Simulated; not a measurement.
HgTe (space group Pm-3m, No. 221): the input geometry of an electronic-structure calculation (not necessarily at equilibrium); the starting structure was generated, so it need not be a known form of this composition.

```
Hg Te
1.0
     3.79034    0.00000    0.00000
     0.00000    3.79034    0.00000
     0.00000    0.00000    3.79034
Hg Te
1 1
Cartesian
  0.0000 0.0000 0.0000
  1.8952 1.8952 1.8952
```

Describe how the polyhedra about Hg are linked (bonds: Hg–Te below 3.7 Å).

Hg: HgTe8 cube, sharing corners with eight neighbours, edges with twelve neighbours and faces with six neighbours.

They form a three-dimensional framework of corner-, edge- and face-sharing cubes.

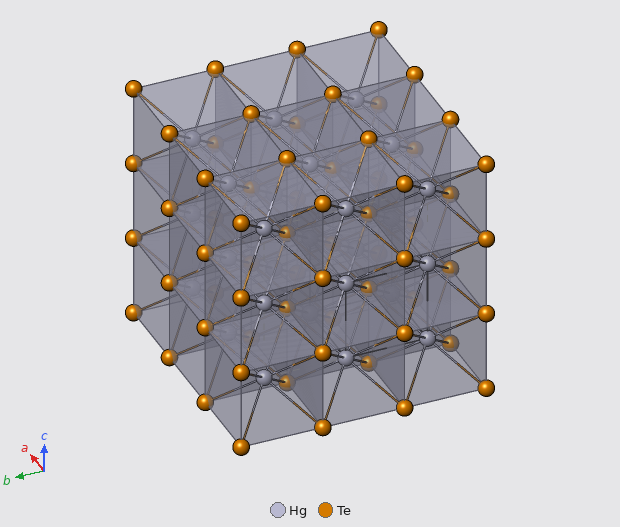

Polyhedra are drawn about Hg (bonds: Hg–Te below 3.7 Å); other atoms are plain spheres.

The r2SCAN single point behind this (2 atoms in its input) took 2.1 s of wall time on 4 threads (processor not recorded). The program was a development build.
